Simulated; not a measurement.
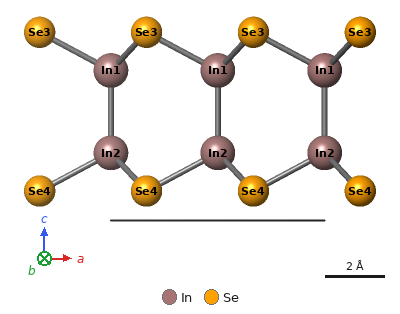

This is the input geometry for a relaxation of a slab of composition InSe. Style: ball-and-stick. Shown: the 2 × 1 repeat of the cell, outlined in the plane, without the vacuum, along the b axis.

Case: biaxial strain +0.040, atoms relaxed.

Level of theory: DFT PBE+D3(BJ), scalar-relativistic, plane waves, PAW.

The input:
```yaml
crystal:
  lattice:
    - [4.1881115381, 0.0, 0.0]
    - [-2.0940557691, 3.6270109858, 0.0]
    - [0.0, 0.0, 34.0]
  atoms:
    - { symbol: In, position: [0.0, 0.0, 0.5411060957] }
    - { symbol: In, position: [0.0, 0.0, 0.4588939043] }
    - { symbol: Se, position: [0.3333333333, 0.6666666667, 0.5792118161] }
    - { symbol: Se, position: [0.3333333333, 0.6666666667, 0.4207881839] }
  periodic: [true, true, false]
basis:
  ecutwfc: 420
kpoints:
  mp_grid: { grid: [12, 12, 1] }
  band_path:
    path:
      - [0, 0, 0]
      - [0.5, 0, 0]
      - [0.3333333333333, 0.3333333333333, 0]
      - [0, 0, 0]
    npoints: 8
hamiltonian:
  xc: pbe
  dispersion: d3bj
scf:
  occupations: { method: gaussian, width: 0.02 }
output:
  forces: true
  stress: true
  eigenvalues: true
  write_density: true
  write_potential: true
  elf: true
  volumetric_format: npy
relax:
  adjacent_minimum: "off"
  f_tol: 0.01
  max_steps: 40
```

Launched with:
```bash
dft run input.yaml --threads 2 --pin off --max-ram 5120MiB --backend cpu --events-out ev --progress --plain --runs-dir out
```

Where does the relaxation end?

The energy falls by 44.0 meV per cell of the calculation in 2 accepted moves (4 points after the start). The largest force component goes from 0.52 to 0.00044 eV/Å. The line search rejected the trial steps at points 1, 3 of the run, counted from 0. The largest moves relative to the layer's centre, 0.085 Å, are those of Se3 and Se4. Se3 goes along the normal (−c). By element the largest moves are Se 0.085 Å, In 0.005 Å. The cell stays as it was. Near-neighbour distances that change, for instance: In1–Se3 2.743 → 2.702 Å, In1–In2 2.795 → 2.806 Å. Bond angles that change, for instance: In1–Se3–In1 99.5° → 101.6°, Se3–In1–Se3 99.5° → 101.6°. Cost: 2.1 min on 2 threads of Intel(R) Xeon(R) Platinum 8259CL CPU @ 2.50GHz (Skylake/Cascade Lake) (shared host), peak memory 0.9 GiB.

The structure at the end:

```
In Se
1.0
     4.18811    0.00000    0.00000
    -2.09406    3.62701    0.00000
     0.00000    0.00000   34.00000
In Se
2 2
Direct
  0.00000 0.00000 0.54126
  0.00000 0.00000 0.45874
  0.33333 0.66667 0.57671
  0.33333 0.66667 0.42329
```

After the run, drawn alike:

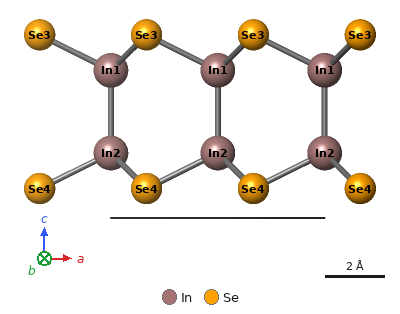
